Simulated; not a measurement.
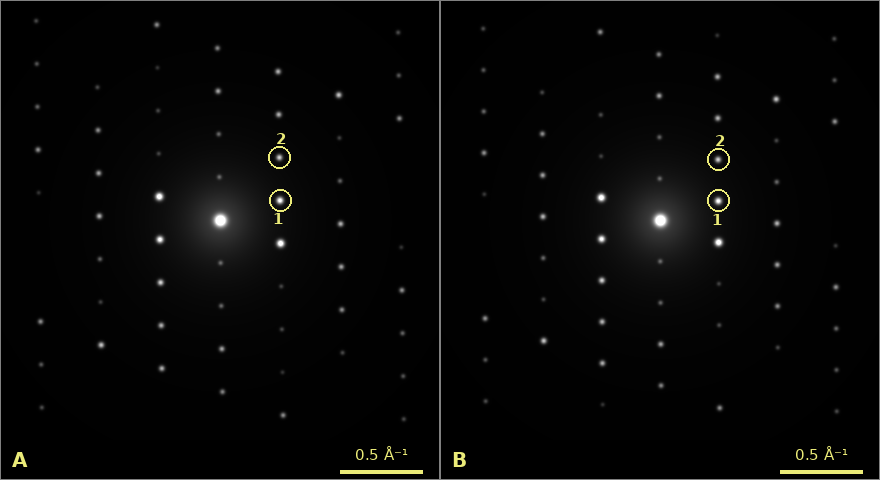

Kinematic electron diffraction patterns (120 kV, B = 0.5 Å², same scale) along [101] of the run's own cell, for the start and the end of one relaxation of SrCu2P2 with the program, DFT, PAW plane waves, pbe. k mesh 7×7×7. The start is a generated model structure, and the relaxation ends in the nearest stationary point of its symmetry, not necessarily the ground state. Spot 1 is -1 0 1 and spot 2 is -1 -1 1 in both.

Start structure:

```
Cu P Sr
1.0
     0.00000    4.28955    0.00000
     4.28955    0.00000    0.00000
     2.14478    2.14478   -5.10661
Cu P Sr
2 2 1
Cartesian
  2.1448 4.2896 -2.5533
  4.2896 2.1448 -2.5533
  2.1448 2.1448 -1.2358
  4.2896 4.2896 -3.8708
  0.0000 0.0000 0.0000
```

Which pattern belongs to the start structure, and which to the relaxed one?

Answer. B is the start: its cell gives d(1) = 2.667 Å, d(2) = 1.953 Å and an angle of 28.1°. A is the relaxed structure, with d(1) = 2.594 Å (-2.7 %), d(2) = 1.899 Å (-2.8 %) and 28.4°.

What did the relaxation do to the structure and the energy?

Answer. The volume changed by -9.5 % to 17.00 Å³ an atom; with the mean shift removed, the atoms moved by up to 0.02 Å relative to the cell; the space group stayed I4/mmm (No. 139); the free energy fell by 46 meV an atom. Relaxed cell: a = 4.121 Å, b = 4.121 Å, c = 5.793 Å, α = 69.17°, β = 69.17°, γ = 90.00°.

The run behind this (5 atoms in its input) took 96 s (wall time) on 2 threads (processor not recorded). Launch command: `dft run input.yaml --threads 2 --pin off --max-ram 2560MiB --backend cpu --events-out ev --progress --plain --runs-dir out`. The program was a development build.
